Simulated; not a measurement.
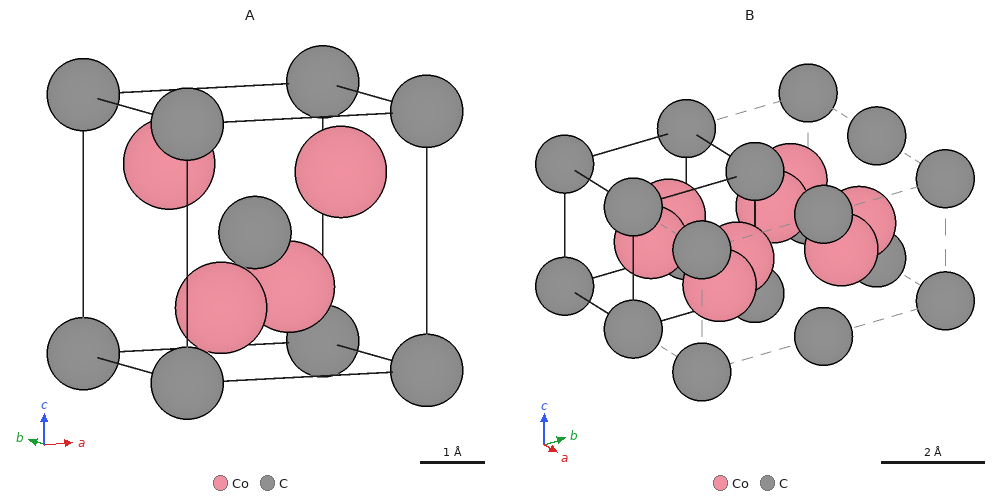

Two structures of Co₂C, each relaxed to rest (conventional cells in solid outline, small ones repeated, not to one scale). Method: DFT PBE, scalar-relativistic, plane waves, PAW, with collinear spins.

Question: Characterise the two forms.

Answer: A: cuprite (Cu₂O) type, Pn-3m. B: AlB₂ type, P6/mmm.

Question: Which structure is more stable?

Answer: A is lower, by 751 meV/atom at this level of theory (energies at zero smearing). Volumes: A 11.5, B 10.0 Å³/atom.

One or both may be structure types tried for this composition rather than known phases.

Cost: of two timed runs behind this (PBE cell relaxation), the shorter took 69 s of wall time and the longer 1.8 min, on one thread of Intel Xeon Platinum 8375C (Ice Lake) or Intel Xeon Platinum 8488C (Sapphire Rapids). Shared hosts; development build.
